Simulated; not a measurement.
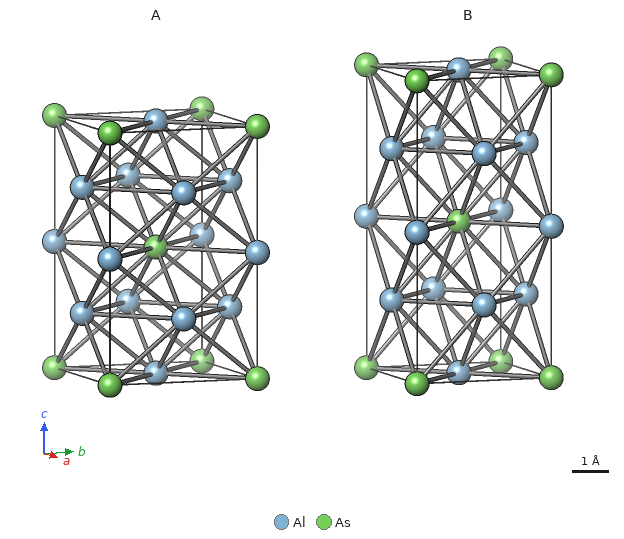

Two geometries of solid Al₃As (a generated structure, set up in I4/mmm), drawn at one scale. One is the start of a relaxation, the other its converged end. Style: ball-and-stick. Shown: the conventional cell (2 times the calculation's cell), slightly off an axis. Lengths and directions refer to the drawn axes.

Method: DFT PBE, scalar-relativistic, plane waves, PAW. (plane-wave cutoff 420 eV; k-point mesh 14 × 14 × 14; occupations gaussian; smearing width 0.1 eV; no spin polarisation; cell and atoms relaxed; force threshold 0.01 eV/Å; at most 80 steps)

**Which of the two is the end point?**

Structure B is the relaxed one. Over 9 accepted moves (12 points after the start) the energy falls by 42.0 meV per atom. All forces vanish by symmetry, so only the cell relaxes. The pressure goes from 0.48 to −0.01 GPa. The line search rejected the trial step at point 10 of the run, counted from 0. The SCF was repeated twice at an unchanged geometry on a basis and grid sized afresh for the cell, which shifted the energy by 1.5 meV per atom at most. The atoms keep their places relative to the cell (all moves are under 0.005 Å). The volume changes by −0.5 %, with a = b 4.432 → 4.035 Å (−8.9 %), c 7.147 → 8.582 Å (+20.1 %). Among the contacts that change: Al–Al 3.134 → 2.853 Å, Al–As 3.134 → 2.853 Å, Al–As 2.846 → 2.945 Å, Al–Al 2.846 → 2.945 Å. The space group stays I4/mmm (No. 139). The run took 3.5 min on 1 thread of Arm Neoverse V2, with other jobs on the host, peak memory 0.54 GiB.
